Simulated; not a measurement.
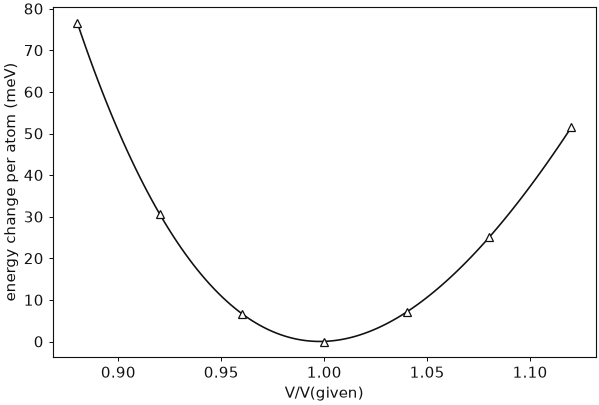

Plotted: energy change per atom against V/V(given).

How it was computed, with an electronic-structure code: plane-wave DFT, scalar-relativistic PAW made under PBE with cores redone for the functional, no dispersion; the given relaxed cell is scaled uniformly, energy at zero smearing counts from the unscaled cell, pressure at the given Fermi-Dirac smearing is positive in compression. Level: BLYP, no spin polarisation.

Question: For which of these solids was it computed?
A. Hg, Pm-3m (No. 221), 107.7 Å³/atom
B. Pt, Im-3m (No. 229), 16.9 Å³/atom
C. Sb, P6_3/mmc (No. 194), 30.4 Å³/atom

Answer: C, Sb: energy change per atom from 0.00 meV to 76.67 meV, V0 30.29 Å³/atom, B0 45.5 GPa. The others give: Hg, energy change per atom from −3.28 meV to 3.69 meV; Pt, energy change per atom from 0 meV to 183 meV, V0 16.81 Å³/atom, B0 193 GPa.

For Hg, limits of the calculation: the volumes run don't bracket the minimum of the energy, so any equilibrium value is extrapolated.

Timing: 21 timed runs behind this (BLYP equation of state) needed 0.46 to 5.1 s of wall time each (median 1.4 s), on 2 threads of various AMD EPYC, Arm Neoverse and Intel Xeon processors. The hosts were shared with other jobs. The program was a development build.
